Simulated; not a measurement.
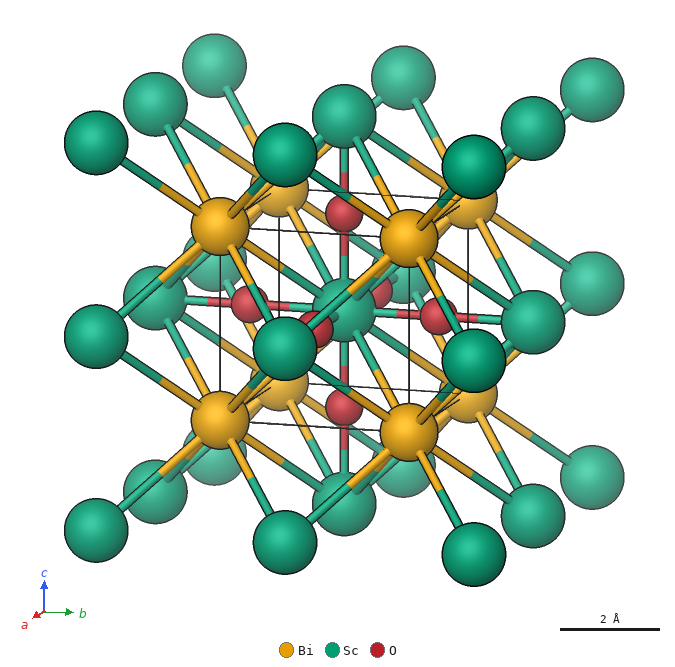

The image is a ball-and-stick drawing of a crystal, viewed slightly off an axis. The edges of the conventional unit cell are marked. Neighbours across the faces are drawn wherever a bond reaches them.

ScBiO3, cubic perovskite, space group Pm-3m (No. 221), a = 4.038 Å, b = 4.038 Å, c = 4.038 Å, α = 90.00°, β = 90.00°, γ = 90.00°. It goes back to a structure type filled with these elements by a generator (whether the compound takes this form wasn't checked). Earlier steps of the study may have refined or changed the cell and positions. It was the input of a calculation with the program.

This one geometry was computed with an electronic-structure code (DFT, plane waves, PAW) at three levels of theory: HSE06, r2SCAN and PBE. It was relaxed beforehand with r2SCAN.

> Which level gives the highest pressure at this volume, and what does that say about its equilibrium volume?

Highest: PBE (3.7 GPa), which points to the largest equilibrium volume. Lowest, with the smallest volume: HSE06 (-1.7 GPa). Levels within 0.5 GPa of each other can't be told apart.

> How does the band gap change with the level of theory?

PBE: a gap of 0.81 eV, indirect; r2SCAN: a gap of 1.15 eV, indirect; HSE06: a gap of 1.74 eV, indirect.

> Collect the results in a table.

| level | cutoff (eV) | k-mesh of the run's cell | gap (eV) | pressure (GPa) |
| --- | --- | --- | --- | --- |
| HSE06 | 420 | 4×4×4 | 1.74 | -1.7 |
| r2SCAN | 500 | 6×6×6 | 1.15 | 0.0 |
| PBE | 420 | 6×6×6 | 0.81 | 3.7 |

Gaps are taken on the k-mesh, the band path or extra points of each run.

Wall times with 5 atoms in the input: PBE single point, 1.6 s; r2SCAN single point, 3.6 s; HSE06 single point, 45 s. They ran on 2 threads (processor not recorded). This isn't a like-for-like benchmark. The program was a development build.
